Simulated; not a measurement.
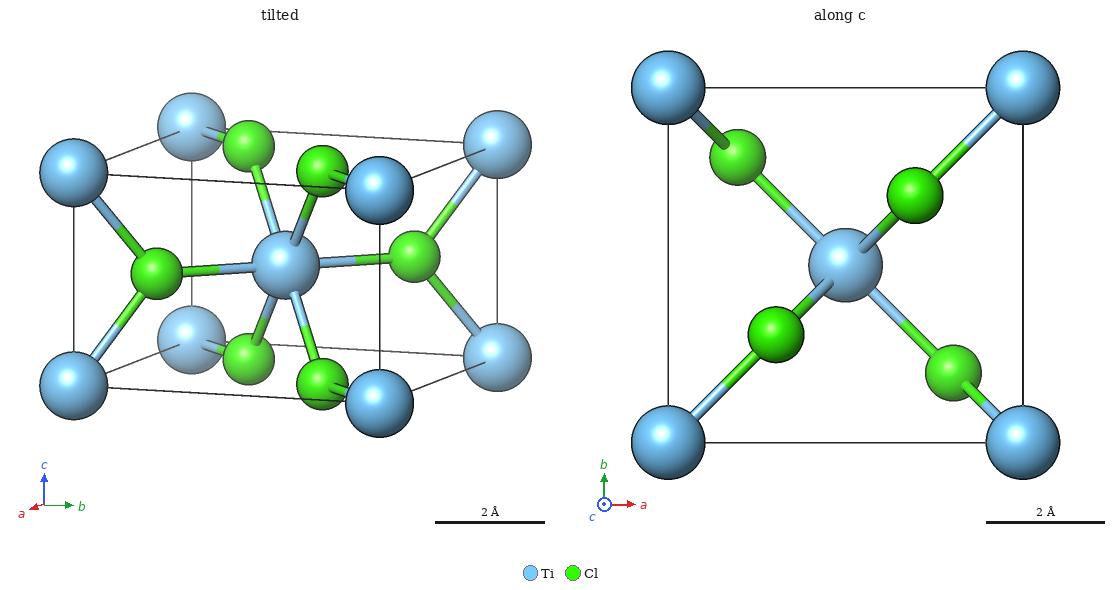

A ball-and-stick rendering, viewed slightly off an axis and along the c axis. The wireframe shows the conventional unit cell. Cell: a = 6.03 Å, b = 6.03 Å, c = 3.96 Å, α = 90.00°, β = 90.00°, γ = 90.00°.

The picture shows a generated cell, made by putting these elements into a known structure type (the compound may or may not exist in this form); the geometry isn't optimised. A calculation with the program used it as input.

> Describe the crystal.

The stoichiometry is TiCl2. The structure has P4_2/mnm (No. 136) symmetry and a primitive tetragonal lattice. The prototype is rutile. One cell contains 2 Ti, 4 Cl, 6 atoms in all. Ti bonds to six Cl in a distorted octahedral arrangement at about 2.6 Å. Each Cl has three Ti at about 2.6 Å. The bonds build a three-dimensional framework.

Computational set-up: unnamed code, DFT, PAW plane waves, r2SCAN, a basis cut at 500 eV, 4×4×6 k-mesh, Gaussian smearing of 0.015 eV, collinear spins.

> Which atoms carry magnetic moments in this run, and how do they order?

The state reached is ferromagnetic. Sizes: Ti 1.6 μB; net moment 4.0 μB in the run's cell of 6 atoms.

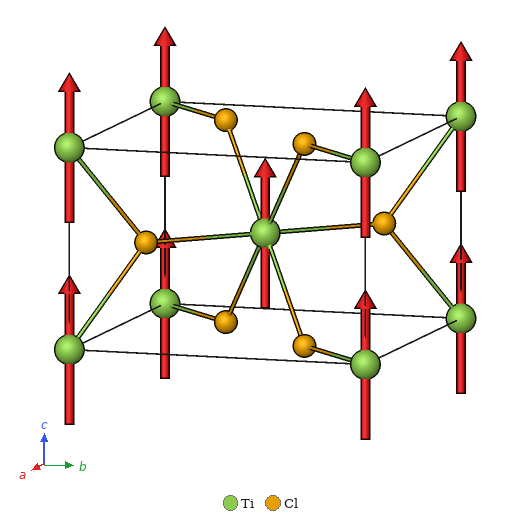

Site moments above 0.25 μB as arrows, small induced ones on non-metal atoms left out (red along the largest or up, blue against, purple across). The run's cell of 6 atoms is drawn.

> How large a gap does the method give, if there is one?

A semiconductor at this level, with a gap of 0.69 eV on the k-mesh.

> State the Bader charges by element.

Ti +1.54 e; Cl -0.77 e.

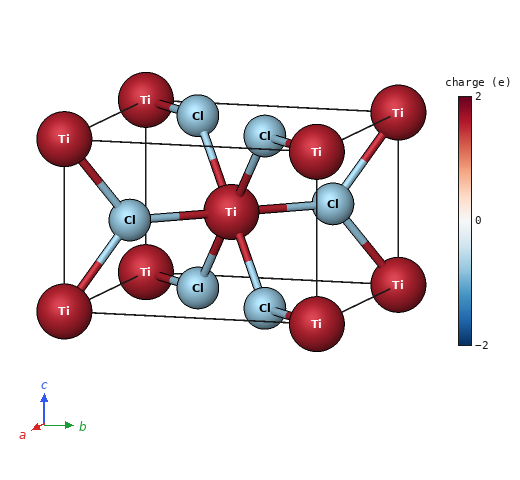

The atoms coloured by those charges. The run's cell of 6 atoms is drawn.

> Does the calculation find this structure at rest?

No. The largest force is 0.03 eV/Å. The pressure is -3.0 GPa, so the cell would contract.

The run behind this (6 atoms in its input) took 2.1 min of wall time on one thread (processor not recorded). The program was a development build.
